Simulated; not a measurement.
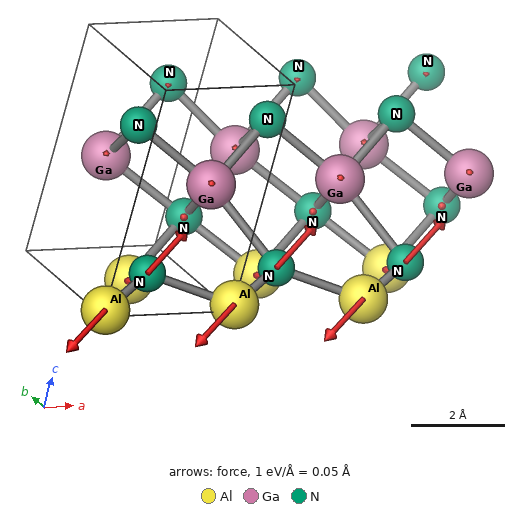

Starting geometry of crystalline AlGaN$_{2}$ (built on the LiGaO2-166 type type) with the computed forces as red arrows. The picture is a ball-and-stick view of the cell of the calculation, reduced to other axes, repeated 3 × 1 × 1 with one cell outlined, seen from a free direction. Lengths and directions refer to the drawn axes.

Case: shaken.

The calculation used DFT, PBEsol, plane waves, PAW.

Input
```yaml
crystal:
  lattice:
    - [1.4664595399, 0.8669153702, 4.7648458199]
    - [-1.5018752344, 0.8365907392, 4.7810501799]
    - [-0.0879394962, -3.3250249759, 9.531402675]
  atoms:
    - { symbol: Al, position: [0.0532781078, -0.0020960166, -0.012821726] }
    - { symbol: Ga, position: [0.4473563433, 0.513202105, 0.2658611249] }
    - { symbol: "N", position: [0.7584435728, 0.7420172329, 0.3681419806] }
    - { symbol: "N", position: [0.2488597089, 0.2076790226, 0.1563832235] }
    - { symbol: Al, position: [-0.0423346696, -0.0048418251, 0.5319296411] }
    - { symbol: Ga, position: [0.4990289133, 0.5039704411, 0.7436876152] }
    - { symbol: "N", position: [0.5706575112, 0.7683552093, 0.9089355631] }
    - { symbol: "N", position: [0.196573375, 0.2236421335, 0.6626088353] }
kpoints:
  mp_grid: { grid: [8, 8, 4] }
hamiltonian:
  xc: pbesol
scf:
  occupations: { method: fermi_dirac, width: 0.05 }
relax:
  f_tol: 0.01
  cell: {}
  max_steps: 120
```

Launched with:
```bash
dft run input.yaml --threads 2 --pin off --max-ram 2211MiB --backend cpu --events-out ev --progress --plain --runs-dir out
```

> What follows when this structure is relaxed?

It isn't relaxed: the largest force vector, on N7, is 30.05 eV/Å. The final displacements follow the starting forces only in part (cosine between the two patterns 0.84). The largest move relative to the cell is that of N7, 0.46 Å along [2 1 3]. Largest moves by element: N 0.46 Å, Al 0.27 Å, Ga 0.11 Å. The drawn cell changes as follows: a 2.969 → 2.924 Å (−1.5 %), b 5.029 → 5.065 Å (+0.7 %), c 5.060 → 5.065 Å (+0.1 %), α 79.8° → 80.4°, β 73.4° → 73.2°, γ 88.8° → 90.0°; the volume changes by −0.7 %. Among the contacts that change: Al1–N7 1.374 → 2.040 Å, Ga6–N7 2.634 → 2.096 Å, Ga6–N7 (another image) 2.282 → 2.096 Å, Al1–N4 2.222 → 2.040 Å. New near contacts form: Ga6–N7 (2.63 → 2.10 Å). Among the angles between lasting bonds that change: Al1–N7–Ga6 144.9° → 177.8°, Al1–N7–Al1 120.6° → 91.6°, N7–Al1–N7 120.6° → 91.6°. The space group (tolerance 0.01 Å) goes from P1 (No. 1) to R-3m (No. 166). Over 7 accepted moves (9 points after the start) the energy falls by 837 meV per atom. The largest force component goes from 22 to 0.00027 eV/Å. Pressure: 31.56 GPa at the start and 0.00 GPa at the end. At 2 points the geometry stayed and the basis and grid were re-selected for the new cell (energy shift of 0.1 meV per atom at most each time). Cost: 4.4 min on 2 threads of Intel(R) Xeon(R) Processor @ 2.50GHz (Skylake/Cascade Lake) (shared host), peak memory 0.55 GiB.
